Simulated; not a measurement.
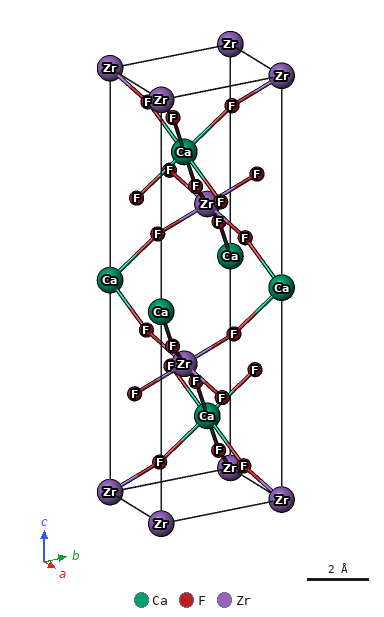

Ball-and-stick drawing of the structure, looking slightly off an axis. The frame is the conventional unit cell; atoms at its boundary are shown with their periodic copies. Cell: a = 5.83 Å, b = 5.83 Å, c = 14.29 Å, α = 90.00°, β = 90.00°, γ = 120.00°.

Provenance: a generated cell, made by putting these elements into a known structure type (the compound may or may not exist in this form); not relaxed. The program was used for an electronic-structure calculation on it.

**Summary of the structure:**

The formula is CaZrF6. The symmetry is that of R-3m (No. 166), on a rhombohedral (trigonal R) lattice. Atoms per cell: 24 (3 Ca, 3 Zr, 18 F). The neighbours of Ca are six F in a distorted octahedral arrangement at about 2.2 Å. The neighbours of F is one Ca and one Zr (about 2.2 Å to Ca, 1.9 Å to Zr). The neighbours of Zr are six F in a distorted octahedral arrangement at about 1.9 Å. With all bonds counted the structure is a three-dimensional framework. Leaving out the bonds to Ca, what remains is separate ZrF6 groups.

The calculation used DFT, PAW plane waves, r2SCAN, with E_cut = 500 eV, k-points about 0.25 Å⁻¹ apart, Fermi-Dirac smearing of 0.1 eV, no spin polarisation.

**Classify it as metallic or gapped, with the value.**

An insulator at this level, with a gap of 7.30 eV on the k-mesh.

**What charge does Bader's analysis assign to each element?**

Ca +1.70 e; Zr +2.89 e; F -0.77 e.

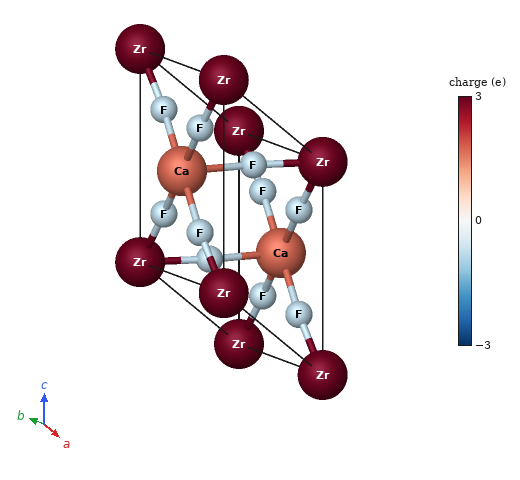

The atoms coloured by those charges. The run's cell of 8 atoms is drawn, so axes and origin can differ from the first picture.

**Can this geometry be taken as optimised?**

No. The largest force is 1.83 eV/Å, on F. The pressure is 10.5 GPa, so the cell would expand.

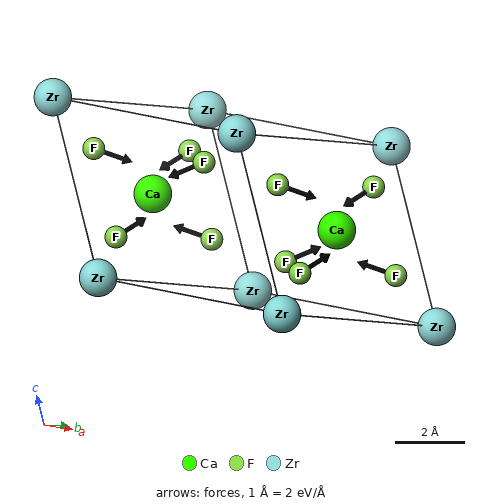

The forces as arrows. The run's cell of 8 atoms is drawn, so axes and origin can differ from the first picture.

Timing: the run behind this (8 atoms in its input) needed 2.1 min on one thread (processor not recorded). The program was a development build.
